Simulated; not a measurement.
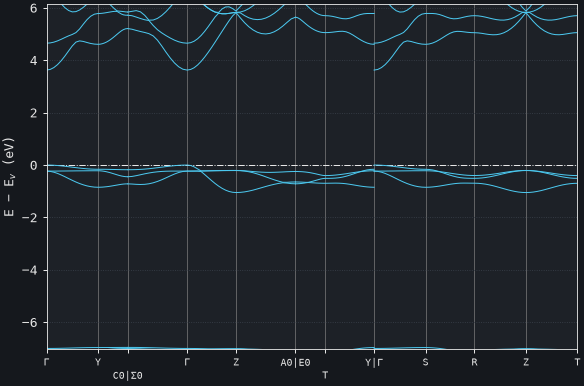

Band structure of CsI, space group Amm2 (No. 38), 2 atoms in the cell. DFT PBE, scalar-relativistic, plane waves, PAW, no spin polarisation, 6×6×6 k mesh, 420 eV cutoff. Energies are counted from the top of the valence band.

The material is gapped. The gap along this path is 3.63 eV and direct: both edges lie at Γ. The top valence level at Γ is a single band, not degenerate (spin aside). The top valence band spans 0.4 eV and the lowest conduction band 2.2 eV. The direct gaps are 5.45 eV at R, 3.63 eV at Γ and 5.46 eV at T.

The structure is an invented one, so it need not be a known or stable phase. Spin-orbit coupling is left out, which matters for I.

The PBE single point behind this (2 atoms in its input) took 48 s of wall time on one thread of Arm Neoverse V2, with a peak memory of 0.55 GiB. The host was shared with other jobs. The program was a development build.
